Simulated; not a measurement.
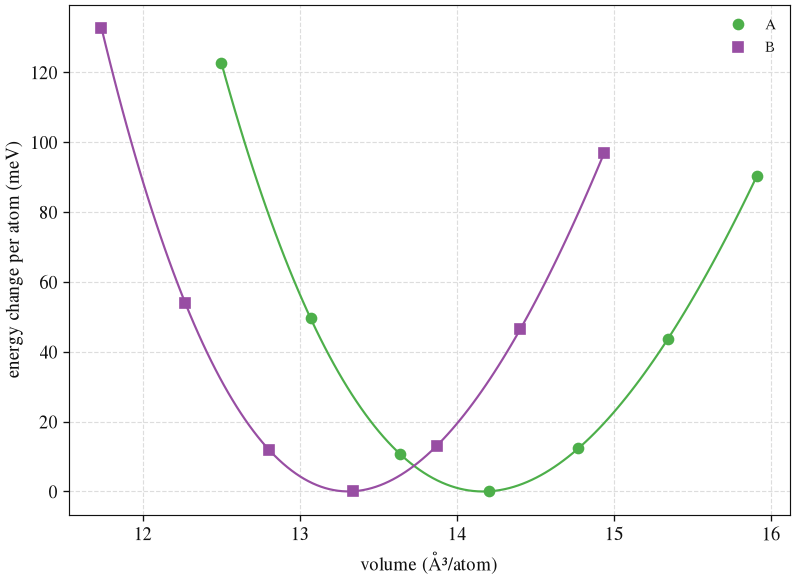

The figure compares two calculations of the energy against volume, each curve from its own zero. The first is for V, space group P6_3/mmc (No. 194).

The cell holds 2 atoms.

Computed with an electronic-structure code: plane-wave DFT, scalar-relativistic PAW made under PBE with cores redone for the functional, no dispersion; the given relaxed cell is scaled uniformly, energy at zero smearing counts from the unscaled cell, pressure at the given Fermi-Dirac smearing is positive in compression. Level: PBEsol, no spin polarisation.

- wave cutoff: 420 eV
- smearing width: 0.1 eV
- k mesh: 23×23×11

In the second, the level changes from PBEsol to RPBE, each curve being scaled from that level's own relaxed cell. The second calculation uses k mesh 15×15×8.

**Which of A and B is the second calculation, and what did the change do?**

A. The equilibrium volume rises from 13.31 to 14.17 Å³/atom (+6.5 %) and the bulk modulus falls from 187 to 163 GPa (−13 %).

V0 and the bulk modulus come from third-order Birch–Murnaghan fits.

Wall-clock times with 2 atoms in the input: RPBE equation of state (7 runs), 1.5 to 2.3 s each on 2 threads of Arm Neoverse V1; PBEsol equation of state (7 runs), 3.9 to 6.2 s each on 2 threads (processor not recorded). The times give a sense of scale, and aren't a controlled comparison. Some hosts were shared, and the program was a development build.
